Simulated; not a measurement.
System: In$_{4}$Cu$_{4}$TeSe$_{7}$.

The calculation's input:

```
crystal:
  lattice:
    - [2.9097483736, 2.9066554157, -5.8490002908]
    - [2.9079823761, 2.9048472777, 5.8472215545]
    - [5.8206636485, -5.8144355922, 2.0972e-05]
  atoms:
    - { symbol: In, position: [0.5143342735, 0.5028898359, 0.0017678076] }
    - { symbol: In, position: [-0.0003603449, 0.0042177351, 0.4997929158] }
    - { symbol: In, position: [-0.0021969986, 0.5046364613, 0.260256498] }
    - { symbol: In, position: [0.5005778988, -0.0001443639, 0.7509587994] }
    - { symbol: Cu, position: [-0.0058439388, -0.0225080385, 0.0017329872] }
    - { symbol: Cu, position: [0.5004834201, 0.5040994485, 0.4994019885] }
    - { symbol: Cu, position: [-0.0072987779, 0.5063662591, 0.7354995983] }
    - { symbol: Cu, position: [0.501633171, 0.0012691702, 0.2516369272] }
    - { symbol: Te, position: [0.1038052779, 0.3534645065, 0.978772237] }
    - { symbol: Se, position: [0.6091007496, 0.8602979377, 0.4842826742] }
    - { symbol: Se, position: [0.6390679205, 0.3913604926, 0.7295870299] }
    - { symbol: Se, position: [0.1435855063, 0.8924051751, 0.2375051663] }
    - { symbol: Se, position: [0.6407580612, 0.8915081706, 0.018405631] }
    - { symbol: Se, position: [0.1448594461, 0.3931951653, 0.5169015989] }
    - { symbol: Se, position: [0.6088160975, 0.3588013028, 0.2708625172] }
    - { symbol: Se, position: [0.1086782376, 0.8581407416, 0.7626356235] }
basis:
  ecutwfc: 420
kpoints:
  mp_grid: { grid: [6, 6, 6] }
hamiltonian:
  xc: pbesol
scf:
  occupations: { method: gaussian, width: 0.1 }
output:
  forces: true
  stress: true
  eigenvalues: true
  write_density: true
  write_potential: true
  elf: true
  volumetric_format: npy
relax:
  adjacent_minimum: "off"
  f_tol: 0.005
  max_steps: 80
  cell: { stress_tol: 0.05 }
```

Command:

```sh
dft run input.yaml --threads 4 --pin off --max-ram 10240MiB --backend cpu --events-out ev --progress --plain --runs-dir out
```

Below, planes, directions and counts refer to the conventional cell (a = 7.15 Å, b = 7.15 Å, c = 8.23 Å, α = 90.05°, β = 90.07°, γ = 109.76°).

The fields are those of the relaxed geometry.

Space group P1; a generated structure, not necessarily the stable one; computed without spin polarisation.

Theory: DFT PBEsol, scalar-relativistic, plane waves, PAW.

What will maps of the valence pseudo-density and electron localisation function show?

Cu–Se (2.40 Å): ρ at the midpoint is about 0.49 e/Å³; the ELF is about 0.45 at the midpoint.
In–Se (2.62 Å): ρ is about 0.42 e/Å³ halfway; the ELF is about 0.50 at the midpoint.

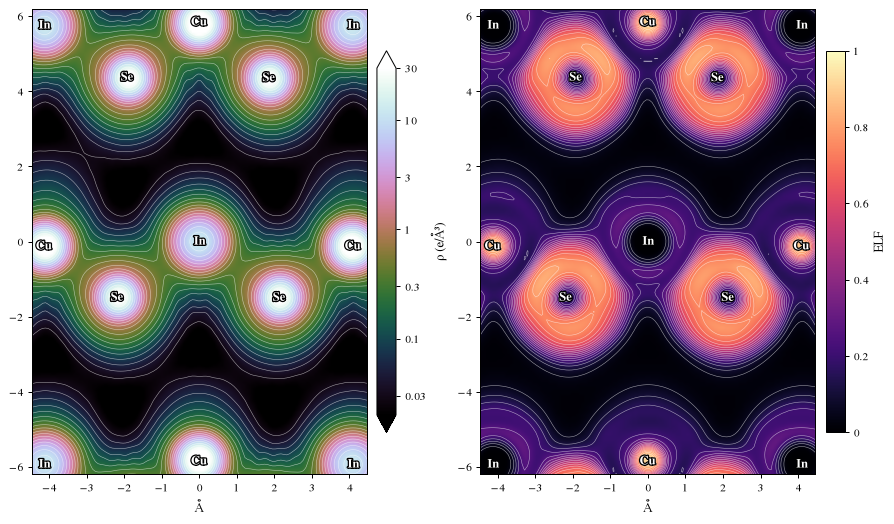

Computed valence pseudo-density and electron localisation function on the (110) plane of the conventional cell, in this order. 

Cost: the PBEsol cell relaxation behind this (16 atoms in its input) took 25 min on 4 threads of Arm Neoverse V1, with a peak memory of 4.6 GiB. The host was shared, and the program was a development build.
